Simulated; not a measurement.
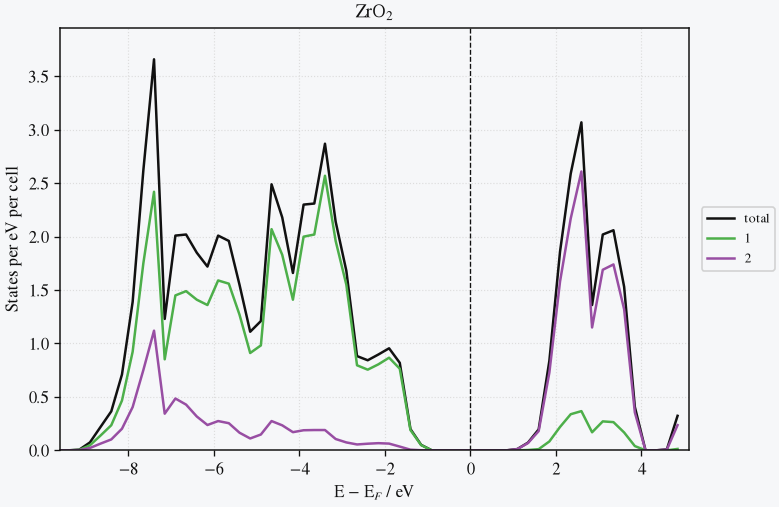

Density of states. Energies are counted from the Fermi level. The partial curves are projected on Löwdin-orthogonalised atomic shells.

Calculation on ZrO2, space group I4/mmm, 3 atoms in the cell, a structure borrowed from another compound.

Method: DFT with PBE, PAW plane waves, no spin polarisation, 10×10×10 k mesh, 420 eV cutoff.

### Assign each number in the legend. The candidates: O 2p, Zr 4d.

1 is O 2p; 2 is Zr 4d.

### Is there a gap at the Fermi level, and how wide?

There is a gap; over the k points computed it is 2.01 eV.

The structure was built from a prototype or by substitution, so it need not be a known phase. The cell is at 61 GPa in this functional.

Time and hardware: the run behind this (3 atoms in its input) took 17 s of wall time on one thread (processor not recorded). The program was a development build.
